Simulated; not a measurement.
A series of calculations on O$_{33}$Ca$_{31}$

Part 1: Relaxation

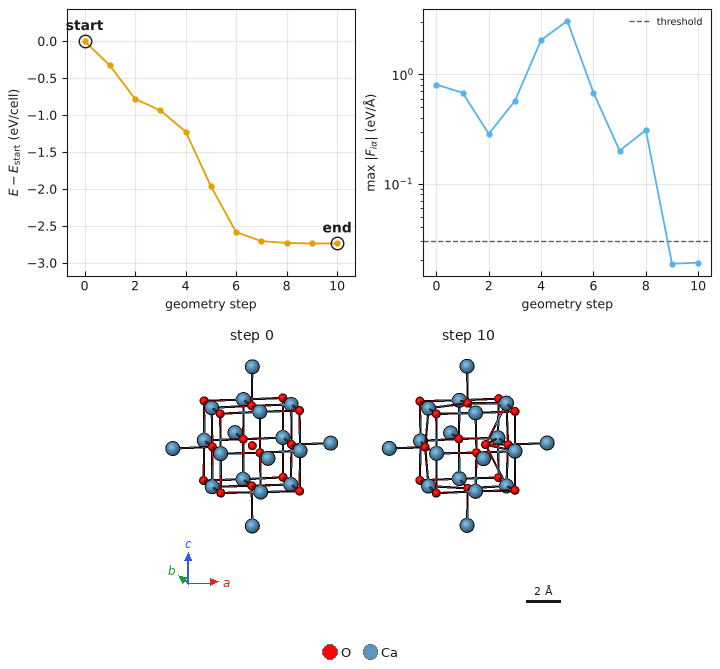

First and last geometry of a relaxation of a defect cell of composition O$_{33}$Ca$_{31}$ (cell charge +1), with the history of the run. Style: ball-and-stick. Shown: the atoms within 5.0 Å of the atom that moves most (axes of the cell of the calculation (origin shifted)), slightly off an axis.

These are results of DFT, PBEsol, PAW, plane waves, not measurements. Set-up: plane-wave cutoff 420 eV; k-point mesh 1 × 1 × 1; mesh shifted by (0.25, 0.25, 0.25); collinear spin; atoms relaxed in a fixed cell; force threshold 0.03 eV/Å; at most 80 steps.

**What do the curves and the structures tell?**

It converged. After 10 geometry steps the energy has fallen by 2.738 eV per cell of the calculation. The largest force component goes from 0.8 to 0.019 eV/Å. The largest move is that of an O atom, 1.05 Å along +a. By element the largest moves are O 1.05 Å, Ca 0.11 Å. The lattice vectors keep their values. Among the contacts that change: O–O 2.376 → 1.352 Å, Ca–O 3.354 → 2.750 Å, Ca–O 3.379 → 2.795 Å, Ca–O 3.347 → 2.766 Å. New near contacts form, among them: Ca–O (3.35 → 2.75 Å), Ca–O (3.35 → 2.77 Å), Ca–O (3.38 → 2.80 Å), O–O (2.38 → 1.35 Å). Among the angles between lasting bonds that change: Ca–O–Ca 179.9° → 170.0°, Ca–O–Ca 179.1° → 170.0°, Ca–O–Ca 177.4° → 170.0°. The program noted that the starting moments weren't kept.

Limits of the set-up: the cell is charged, on a uniform background, and energies carry no finite-size correction.

Part 2: Relaxation

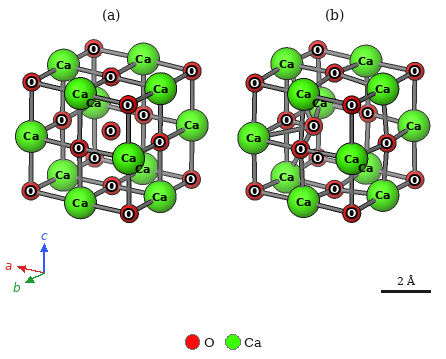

The structure of a defect cell of composition O33Ca31 (cell charge +3) before (left) and after (right) a relaxation, at one scale.

The picture is a ball-and-stick view of the atoms within 4.2 Å of the atom that moves most (axes of the cell of the calculation (origin shifted)), seen from a free direction.

All numbers below come from DFT, PBEsol, PAW, plane waves. Set-up: plane-wave cutoff 420 eV; k-point mesh 1 × 1 × 1; mesh shifted by (0.25, 0.25, 0.25); collinear spin; atoms relaxed in a fixed cell; force threshold 0.03 eV/Å; at most 80 steps.

### Describe what moved and what it gained.

The largest move is that of an O atom, 1.00 Å along +a. Largest moves by element: O 1.00 Å, Ca 0.11 Å. The lattice vectors keep their values. Near-neighbour distances that change, for instance: O–O 2.376 → 1.336 Å, Ca–O 3.379 → 2.815 Å, Ca–O 3.354 → 2.802 Å, Ca–O 3.349 → 2.825 Å. New near contacts form, among them: Ca–O (3.38 → 2.82 Å), O–O (2.38 → 1.34 Å). After 10 geometry steps the energy has fallen by 2.772 eV per cell of the calculation. Largest force component: 0.72 eV/Å at the start, 0.0057 eV/Å at the end. The program noted that the starting moments weren't kept.

Limits of the set-up: the cell is charged, on a uniform background, and energies carry no finite-size correction.

Part 3: Defect

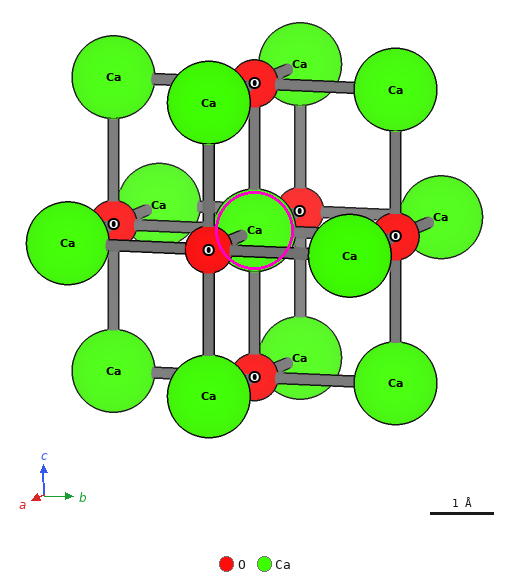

Perfect CaO. Style: ball-and-stick. Shown: the atoms within 3.8 Å of one point, slightly off an axis.

Theory: DFT, PBEsol, PAW, plane waves. Set-up: plane-wave cutoff 420 eV; k-point mesh 1 × 1 × 1; mesh shifted by (0.25, 0.25, 0.25); collinear spin. Fermi-Dirac smearing of 0.01 eV. A uniform background neutralises the charged cell. The axes drawn are those of the host's conventional cell.

A calcium atom is replaced by oxygen at the ringed place, in charge state −1. The supercell has 64 sites, and the atoms are relaxed at the host's cell.

Predict the relaxed surroundings of the defect.

Answer. In the host the Ca atom has 6 O at 2.38 Å; the O atom ends with 3 O at 2.27 to 2.28 Å. Of the host's atoms, an oxygen atom moves furthest from its site, by 0.17 Å. The O atom itself moves about 0.54 Å from where it was put, the exact value depending on how a shift of the host is counted. The cell's net moment is 3.00 μB.

The relaxed defect, seen from the same direction:

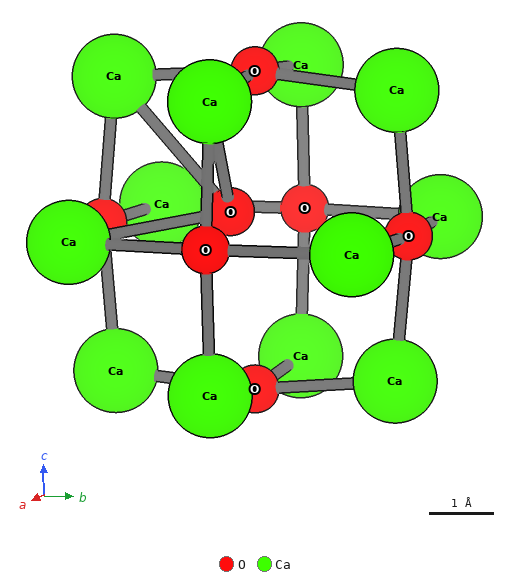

Limits of the set-up: the cell is charged, on a uniform background, and energies carry no finite-size correction.

Timing: 3 timed runs behind this (PBEsol relaxation; inputs of 64 atoms) took 5.7 to 11 s of wall time each, on one NVIDIA GB200 GPU, with 8 threads of Arm Neoverse V2. Launch command: `dft run in.yaml --threads 8 --pin off --max-ram 118750MiB --runs-dir r --events-out ev --progress --plain --backend cuda --devices 0, --max-vram 170GiB`. The machines were shared with other jobs. The program was a development build.
